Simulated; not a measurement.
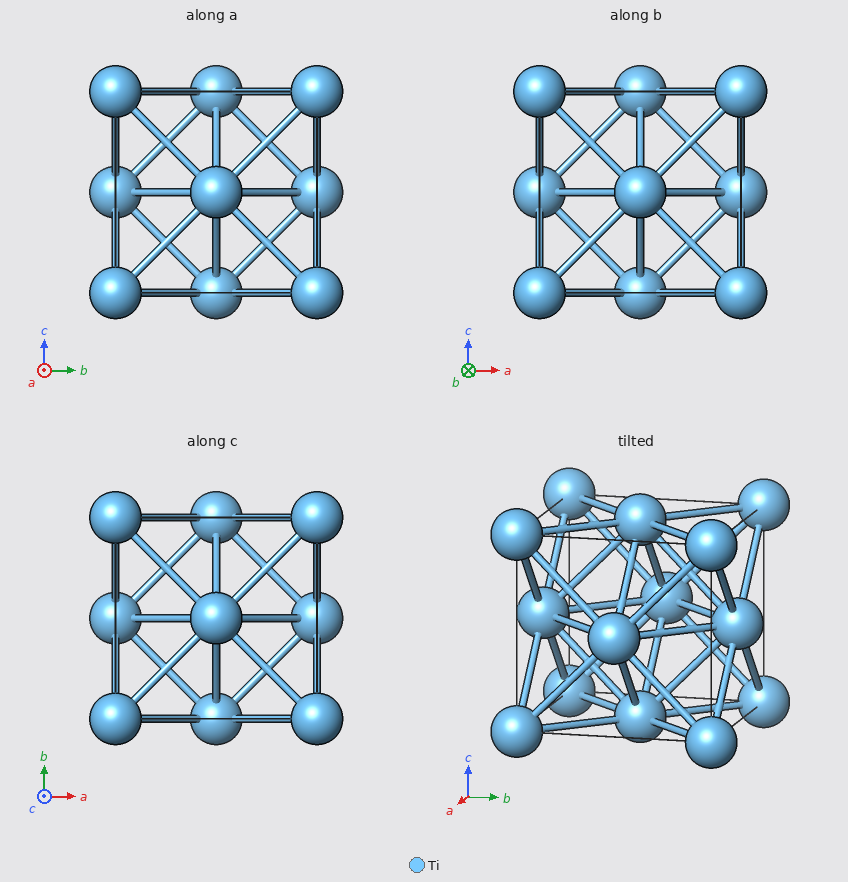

The image is a ball-and-stick drawing of a crystal, viewed along the a axis, along the b axis, along the c axis and slightly off an axis. The outline marks the conventional unit cell.

Lattice parameters: a = 4.1180 Å, b = 4.1180 Å, c = 4.1180 Å, α = 90.000°, β = 90.000°, γ = 90.000°.

**Express the structure as a CIF with its space group and independent sites.**

```cif
data_structure
_symmetry_space_group_name_H-M 'F m -3 m'
_symmetry_Int_Tables_number 225
_cell_length_a 4.1180
_cell_length_b 4.1180
_cell_length_c 4.1180
_cell_angle_alpha 90.000
_cell_angle_beta 90.000
_cell_angle_gamma 90.000
_cell_volume 69.83
loop_
_atom_site_label
_atom_site_type_symbol
_atom_site_symmetry_multiplicity
_atom_site_Wyckoff_symbol
_atom_site_fract_x
_atom_site_fract_y
_atom_site_fract_z
_atom_site_occupancy
Ti1 Ti 4 a 0.0000 0.0000 0.0000 1
```

Origin of the cell: a structure type filled with this element by a generator (whether the element takes this form wasn't checked). Earlier steps of the study may have refined or changed the cell and positions. The program was used for an electronic-structure calculation on it.

The PBE single point with spin-orbit coupling behind this took 6.9 s of wall time on 4 threads (processor not recorded). The program was a development build.
